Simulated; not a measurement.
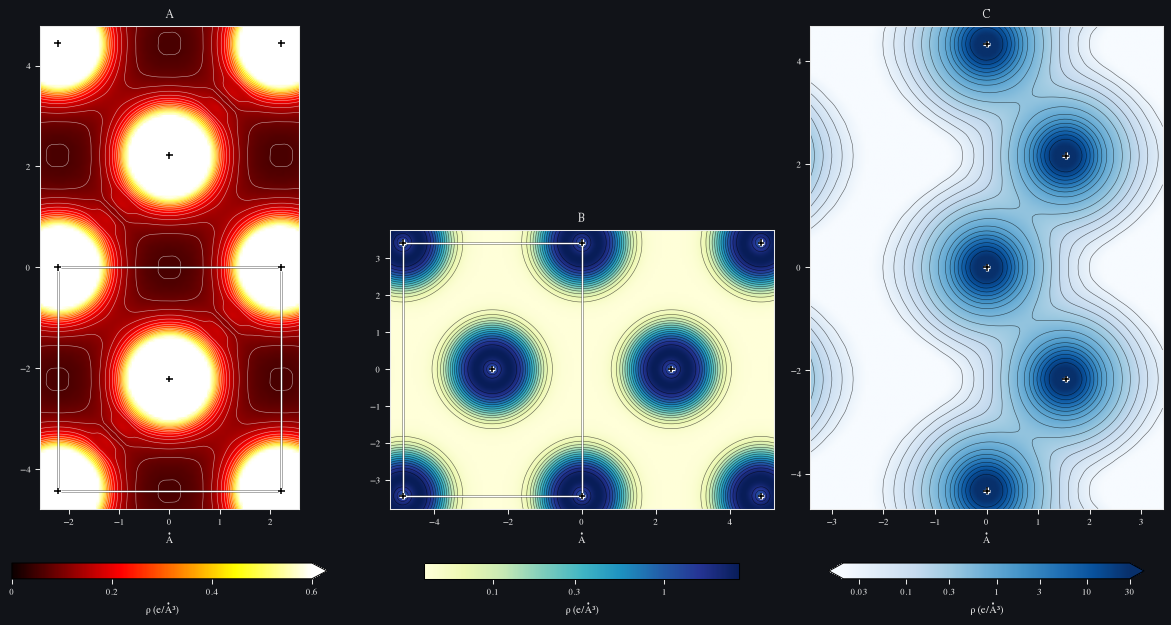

The valence charge density (pseudo) of 3 systems, each on a plane through atoms (crosses mark nuclei in the plane).

Computed with DFT, revPBE, plane waves (420 eV) with PAW, scalar-relativistic.

System 1: Se, the (110) plane of the conventional cell. Space group Fd-3m; set up as Se, diamond; a generated structure, not necessarily the stable one; changed on purpose from its base cell (volume × 0.88); computed pressure about 6 GPa in this cell.

```
Se
1.0
     6.12597    0.00000    0.00000
     0.00000    6.12597    0.00000
     0.00000    0.00000    6.12597
Se
8
Direct
  0.75000 0.25000 0.25000
  0.25000 0.75000 0.25000
  0.25000 0.25000 0.75000
  0.75000 0.75000 0.75000
  0.50000 0.00000 0.00000
  0.00000 0.50000 0.00000
  0.00000 0.00000 0.50000
  0.50000 0.50000 0.50000
```

System 2: Sr, the (011̄) plane of the conventional cell. Space group Im-3m; set up as Sr, bcc; a generated structure, not necessarily the stable one; a base cell at its own volume.

```yaml
crystal:
  lattice:
    - [4.85069, 0.00000, 0.00000]
    - [0.00000, 4.85069, 0.00000]
    - [0.00000, 0.00000, 4.85069]
  atoms:
    - { symbol: Sr, position: [0.00000, 0.00000, 0.00000] }
    - { symbol: Sr, position: [0.50000, 0.50000, 0.50000] }
```

System 3: Ga, the (100) plane of the conventional cell. Space group Fm-3m; set up as Ga, fcc; a generated structure, not necessarily the stable one; changed on purpose from its base cell (volume × 1.12); computed pressure about −4 GPa in this cell; computed without spin polarisation.

```
Ga
1.0
     4.43750    0.00000    0.00000
     0.00000    4.43750    0.00000
     0.00000    0.00000    4.43750
Ga
4
Cartesian
  0.0000 0.0000 0.0000
  2.2188 2.2188 0.0000
  2.2188 0.0000 2.2188
  0.0000 2.2188 2.2188
```

**Match each panel to its system.**

Panel A is system 3, Ga: the plane holds Ga. Ga–Ga (3.14 Å): the density is about 0.11 e/Å³ at the midpoint. Panel B is system 2, Sr: the plane holds Sr. Sr–Sr (4.20 Å): the density is about 0.04 e/Å³ at the midpoint. Panel C is system 1, Se: the plane holds Se. Se–Se (2.65 Å): ρ at the midpoint is about 0.39 e/Å³.

Run times: 3 timed runs behind this (revPBE equation of state) took 0.88 to 3.1 s of wall time each, on 2 threads (processor not recorded). The program was a development build.
